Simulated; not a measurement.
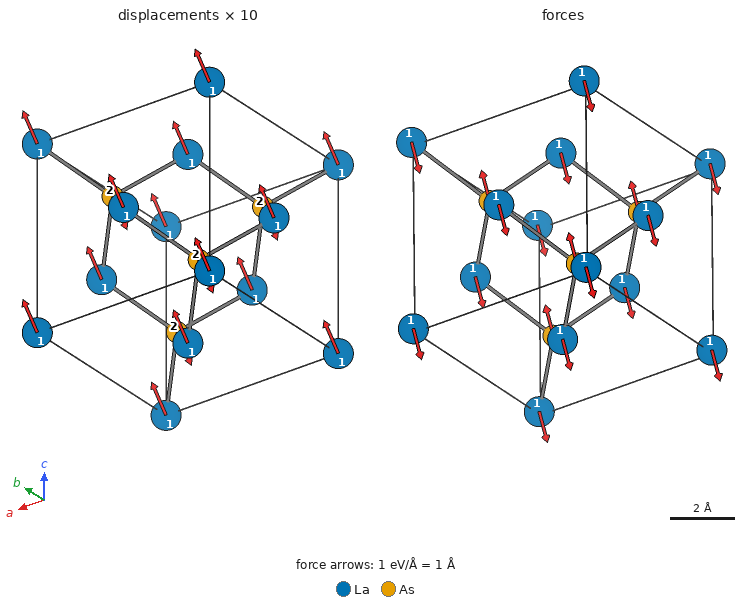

Left: a crystal of LaAs (built on the zincblende type), with red arrows for the displacements applied to it (without the part that the change of the cell carries along). Right: the displaced structure with the computed forces. Besides, the cell is strained by +2.4 % along [2 −1 1], −0.8 % roughly along [0 1 1], −1.6 % roughly along [1 1 −1] (volume 0.0 %). A ball-and-stick model of the conventional cell (4 times the calculation's cell), seen from a free direction. Lengths and directions refer to the drawn axes.

All numbers below come from DFT PBE, scalar-relativistic, plane waves, PAW. Set-up: plane-wave cutoff 420 eV; k-point mesh 10 × 10 × 10; occupations gaussian; smearing width 0.05 eV; no spin polarisation.

Question: How do the forces relate to the distortion?

Answer: Atoms are displaced by 0.12 Å relative to the cell: As2 0.12 Å along [0 −1 −1], La1 0.12 Å along [0 1 1]. No relaxation follows. Some distances before and after: As–La 2.950 → 2.766 to 3.138 Å. The space group (tolerance 0.01 Å) goes from F-43m (No. 216) to P1 (No. 1). It costs 63.6 meV per atom. Pressure: −0.1 GPa before, 0.6 GPa after. The principal stresses (compression positive) are 4.2 GPa along [3 −2 −3], −0.1 GPa roughly along [0 3 −2], −2.5 GPa along [2 1 2]. The largest forces, 1.1 eV/Å, act on La1 and As2; on La1 it points along [1 −3 −2]. The forces mostly point back along the displacements (cosine −0.93).

Time and hardware: of two timed runs behind this (PBE single point; inputs of 2 atoms), the shorter needed 3.5 s of wall time and the longer 30 s, on 2 threads of Arm Neoverse V2. Launch command: `dft run input.yaml --threads 2 --pin off --max-ram 2662MiB --backend cpu --events-out ev --progress --plain --runs-dir out`. The hosts were shared with other jobs. The program was a development build.
